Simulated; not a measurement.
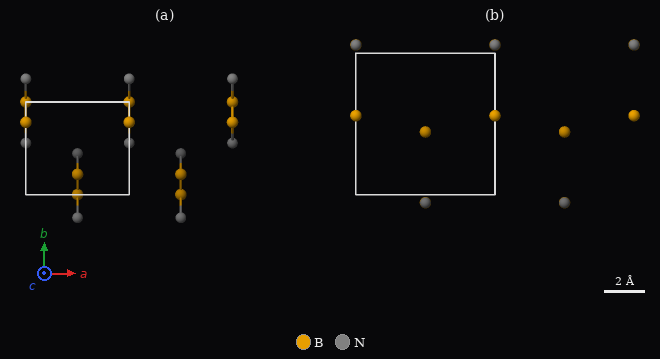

The structure of solid BN (built on the random type) (coarse preliminary run) before (left) and after (right) a relaxation, at one scale.

A ball-and-stick model of the cell of the calculation, repeated 2 × 1 × 1 with one cell outlined, seen along the c axis.

Case: random cell with space group Pmn2_1 (No. 31).

These are results of DFT PBE, scalar-relativistic, plane waves, PAW, not measurements. (plane-wave cutoff 420 eV; k-point mesh 4 × 4 × 6; occupations gaussian; smearing width 0.1 eV; no spin polarisation; cell and atoms relaxed; force threshold 0.04 eV/Å; at most 70 steps)

Q: Describe what moved and what it gained.

A: After 26 accepted moves (31 points after the start) the energy has fallen by 4229 meV per atom. Largest force component: 29 eV/Å at the start, 0.0042 eV/Å at the end. Pressure: 16.34 GPa at the start and 0.10 GPa at the end. The line search rejected the trial step at point 25 of the run, counted from 0. At 4 points the geometry stayed and the basis and grid were re-selected for the new cell (energy shift of 53.3 meV per atom at most each time). The largest moves relative to the cell, 1.67 Å, are those of B atoms. By element the largest moves are B 1.67 Å, N 1.39 Å. The volume changes by +60.5 %, with a 5.259 → 7.082 Å (+34.7 %), b 4.716 → 7.206 Å (+52.8 %), c 3.364 → 2.625 Å (−22.0 %). Near-neighbour distances that change, for instance: B–B 1.168 → 3.833 Å, B–N 2.449 → 1.312 Å, B–N 2.355 → 1.312 Å, B–N 1.694 → 1.312 Å. New near contacts form: B–N (2.36 → 1.31 Å), B–N (2.45 → 1.31 Å). Near contacts open: B–B (1.17 → 3.83 Å). The space group (tolerance 0.01 Å) goes from Pmn2_1 (No. 31) to Cmcm (No. 63). The run took 5 min on 1 thread of Arm Neoverse V1, with other jobs on the host, peak memory 0.39 GiB.
